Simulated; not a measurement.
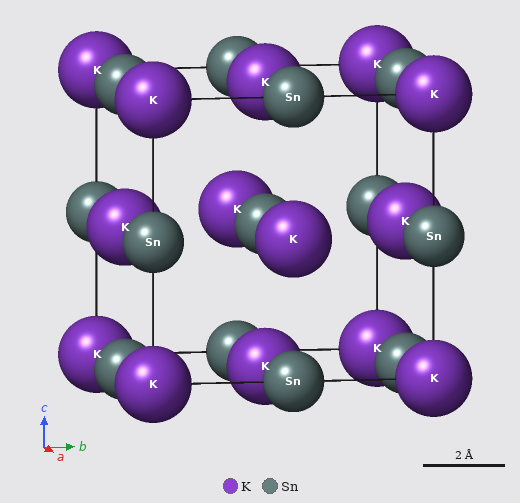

An orthographic spheres-only view of the structure, slightly off an axis. Atoms at the boundary of the conventional unit cell (the box) are drawn once for each face, edge or corner they touch. Cell: a = 7.11 Å, b = 7.11 Å, c = 7.11 Å, α = 90.00°, β = 90.00°, γ = 90.00°.

The structure comes from a structure type filled with these elements by a generator (whether the compound takes this form wasn't checked). Earlier steps of the study may have refined or changed the cell and positions. It went into a calculation with the program.

**Describe the crystal.**

Its composition is KSn. Space group Fm-3m (No. 225), lattice face-centred cubic. This arrangement goes by the name rock salt (NaCl type). In the cell are 4 K, 4 Sn, which makes 4 formula units. K is linked to six Sn in an octahedral arrangement at about 3.6 Å. About every Sn there are six K in an octahedral arrangement at about 3.6 Å.

The calculation used DFT PBE, scalar-relativistic, plane waves, PAW, with a cutoff energy of 420 eV, k-points about 0.11 Å⁻¹ apart, Gaussian smearing of 0.1 eV, no spin polarisation.

**What is the electronic character?**

A metal: bands cross the Fermi level.

**Give the Bader charge of each element.**

K +0.66 e; Sn -0.66 e.

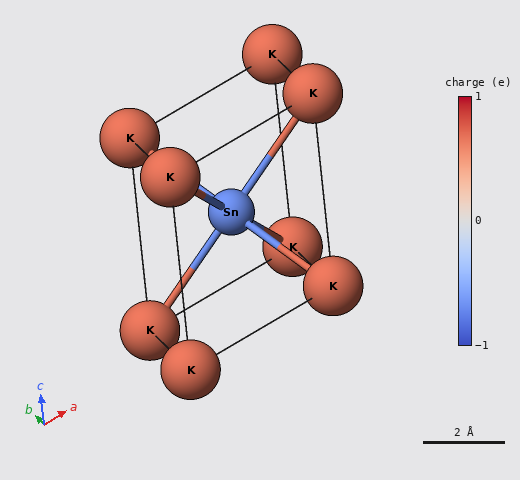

The atoms coloured by those charges. The run's cell of 2 atoms is drawn, so axes and origin can differ from the first picture.

**Is this the optimised geometry for these settings?**

Yes. All forces vanish to within 0.01 eV/Å. The pressure is 0.0 GPa, close to zero.

Cost: the PBE single point behind this (2 atoms in its input) took 28 s on one thread of Arm Neoverse V1, with a peak memory of 0.45 GiB. The command was `dft run input.yaml --threads 1 --pin off --max-ram 2560MiB --backend cpu --events-out ev --progress --plain --runs-dir out`. The host was shared with other jobs. The program was a development build.
